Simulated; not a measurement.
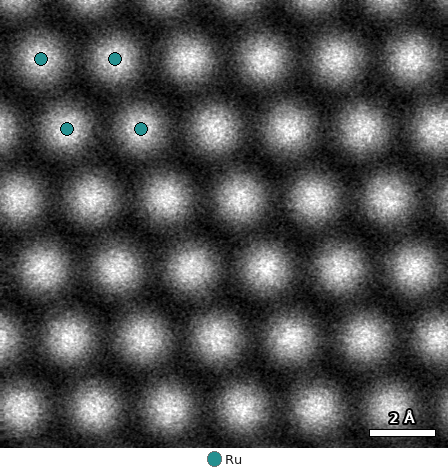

iDPC-like image of Ru (Fm-3m, No. 225) along [110]. Simulated as the projected potential of neutral atoms (B = 0.5 Å²) blurred by a 1.09 Å probe, the thin-sample limit of integrated differential phase contrast. Shot noise and a slight drift were added. Atomic positions: the input geometry of a calculation; the starting structure was generated, so it need not be a known form of this composition.

Coloured dots in one corner mark the columns of the model.

> Describe what the image shows.

The columns repeat on a centred rectangular net of 2.67 × 3.78 Å (plane group c2mm). All columns are alike (Ru). The shortest distance between visible columns is 2.31 Å in projection. Along the beam the structure repeats every 2.67 Å (by the cell; the image doesn't show it).

Time and hardware: the PBE single point behind this took 0.57 s of wall time on 2 threads (processor not recorded). The program was a development build.
